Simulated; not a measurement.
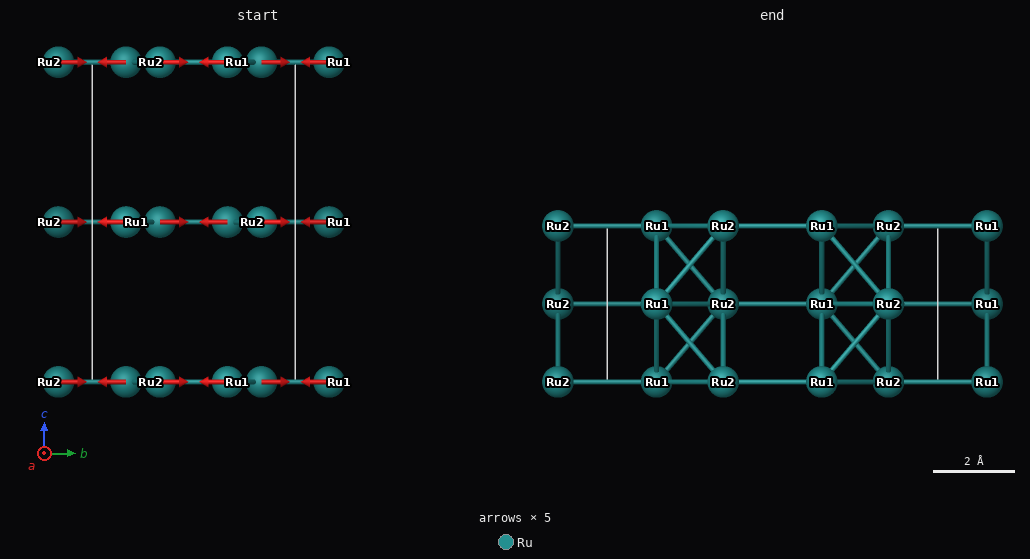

The structure of crystalline Ru (built on the C_69 type) (coarse preliminary run) before (left) and after (right) a relaxation, at one scale. The red arrows give the displacements (the part carried along by the change of the cell is left out), magnified 5 times.

Style: ball-and-stick. Shown: the conventional cell (4 times the calculation's cell), along the a axis. Lengths and directions refer to the drawn axes.

Case: C type (Fmmm, No. 69).

The calculation used an electronic-structure code, DFT PBE, scalar-relativistic, plane waves, PAW. (plane-wave cutoff 420 eV; k-point mesh 8 × 8 × 8; occupations gaussian; smearing width 0.1 eV; no spin polarisation; cell and atoms relaxed; force threshold 0.04 eV/Å; at most 70 steps)

### Describe what moved and what it gained.

The largest moves relative to the cell, 0.14 Å, are those of Ru1 and Ru2. Ru1 goes along −b. Cell: a 2.912 → 3.874 Å (+33.0 %), b 5.044 → 8.209 Å (+62.7 %), c 7.940 → 3.874 Å (−51.2 %). Volume +5.6 %. Some distances before and after: Ru1–Ru1 2.912 → 4.539 Å, Ru1–Ru2 4.058 → 2.548 Å, Ru1–Ru1 (another image) 4.229 → 2.739 Å, Ru1–Ru1 (another image) 2.912 → 3.874 Å. New near contacts form: Ru1–Ru1 (4.23 → 2.74 Å), Ru1–Ru2 (4.06 → 2.55 Å), Ru2–Ru2 (4.23 → 2.74 Å). Bond angles that change, for instance: Ru2–Ru1–Ru2 120.0° → 99.0°, Ru2–Ru1–Ru2 120.0° → 130.5°. The space group (tolerance 0.01 Å) goes from Fmmm (No. 69) to I4/mmm (No. 139). After 25 accepted moves (29 points after the start) the energy has fallen by 33.718 eV per cell of the calculation. Largest force component: 0.19 eV/Å at the start, 0.011 eV/Å at the end. The pressure goes from 486.98 to −0.19 GPa. The line search rejected the trial step at point 15 of the run, counted from 0. At 3 points the geometry stayed and the basis and grid were re-selected for the new cell (energy shift of 1.318 eV per cell of the calculation at most each time).

Time and hardware: the PBE cell relaxation behind this (2 atoms in its input) took 41 s of wall time on one thread (processor not recorded). The program was a development build.
